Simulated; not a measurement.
Consider this structure.

```xyz
8
Lattice="4.0500 0.0000 0.0000 -2.0250 3.5074 0.0000 0.0000 0.0000 16.9300" Properties=species:S:1:pos:R:3 pbc="T T T"
In    0.0000    2.3383    2.8322
In    2.0250    1.1691   11.2972
In    0.0000    2.3383    5.6328
In    2.0250    1.1691   14.0978
Se    0.0000    2.3383   10.0191
Se    2.0250    1.1691    1.5541
Se    0.0000    2.3383   15.3759
Se    2.0250    1.1691    6.9109
```

> Describe what this structure looks like.

The structure is one of InSe. The lattice is primitive hexagonal and the space group P6_3/mmc (No. 194). Content of the cell: 4 In, 4 Se (Z = 4). Each In atom has three Se and one In in a distorted tetrahedral arrangement (2.66 Å to Se, 2.80 Å to In) around it. Se bonds to three In in a trigonal pyramidal arrangement at 2.66 Å. The contacts within bonding distance build InSe layers parallel to (001).

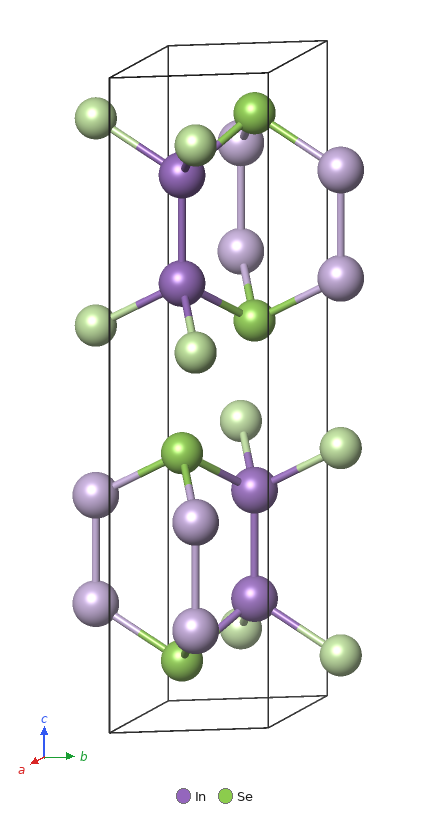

This ball-and-stick model is shown slightly off an axis. One conventional unit cell is framed, with atoms on its boundary repeated. Atoms just outside the outline that bond to atoms inside are added, in fainter colours.

Source of the structure: a structure as deposited in the Crystallography Open Database. Earlier steps of the study may have refined or changed the cell and positions. It went into a calculation with the program.

Run time: the run behind this (8 atoms in its input) took 50 s of wall time on one thread of Intel Xeon 6975P-C (Granite Rapids), with a peak memory of 1.3 GiB. Launch command: `dft run input.yaml --threads 1 --pin off --max-ram 3072MiB --backend cpu --events-out ev --progress --plain --runs-dir out`. The host was shared, and the program was a development build.
